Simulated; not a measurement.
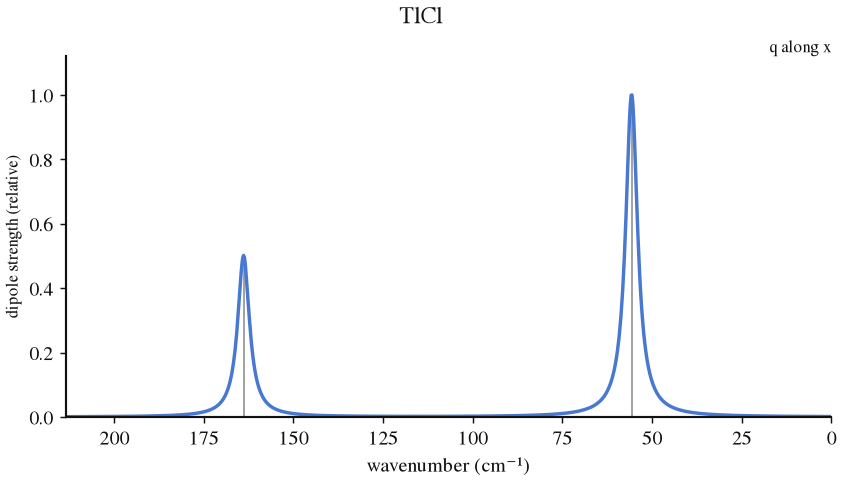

The plot gives the computed polar optical modes, transverse and longitudinal, approaching the zone centre along x for TlCl, space group Pm-3m (No. 221) (cell built by us, not taken from a database). Lines are broadened by Lorentzians of 4 cm⁻¹ full width; the spectrum is scaled to its strongest line.

Starting cell:
```yaml
crystal:
  lattice:
    - [3.71640, 0.00000, 0.00000]
    - [0.00000, 3.71640, 0.00000]
    - [0.00000, 0.00000, 3.71640]
  atoms:
    - { symbol: Tl, position: [0.00000, 0.00000, 0.00000] }
    - { symbol: Cl, position: [0.50000, 0.50000, 0.50000] }
```

How it was computed, with an electronic-structure code: optical phonons of an insulator on the approach to the zone centre along x, y and z with the field of polar modes, imaginary frequencies are negative; plane waves with PAW datasets. Level: LDA, no spin polarisation.

wave cutoff 420 eV; k mesh 8×8×8; occupations fixed; pressure −0.7 GPa.

Question: Which of the stronger lines are transverse and which longitudinal?

Answer: The transverse (TO, twofold) lines lie at 55.7 and the longitudinal (LO) ones at 163.9 cm⁻¹, the same along x, y and z by the cubic symmetry.

Caveats: response not fully shown to be converged on the k mesh.

Run time: the LDA phonon run behind this took 17 s on one thread of Intel Xeon 6975P-C (Granite Rapids), with a peak memory of 0.55 GiB. Command: `dft run input.yaml --threads 1 --pin off --max-ram 1228MiB --backend cpu --events-out ev --progress --plain --runs-dir out`. The host was shared with other jobs. The program was a development build.
